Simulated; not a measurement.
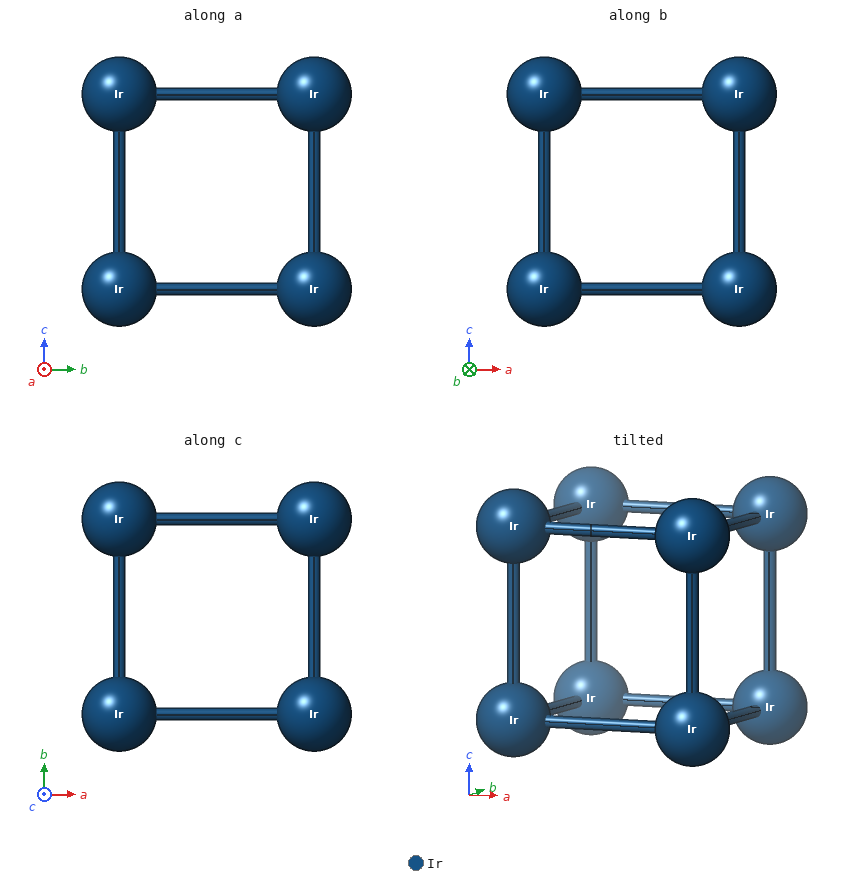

Structure drawing (ball-and-stick), viewed along the a axis, along the b axis, along the c axis and slightly off an axis. The lines enclose the conventional unit cell; boundary atoms appear with their images.

Lattice parameters: a = 2.573 Å, b = 2.573 Å, c = 2.573 Å, α = 90.00°, β = 90.00°, γ = 90.00°. Put a along x and b in the xy plane.

Q: Put the structure into a POSCAR file.

A:
```
Ir
1.0
     2.573    0.000    0.000
     0.000    2.573    0.000
     0.000    0.000    2.573
Ir
1
Direct
  0.0000 0.0000 0.0000
```

The cell started as a structure type filled with this element by a generator (whether the element takes this form wasn't checked). Relaxation method: unnamed code, DFT, PBE, plane waves (420 eV) with PAW, scalar-relativistic.

Cost: the PBE relaxation behind this took 14 s of wall time on one thread (processor not recorded). The program was a development build.
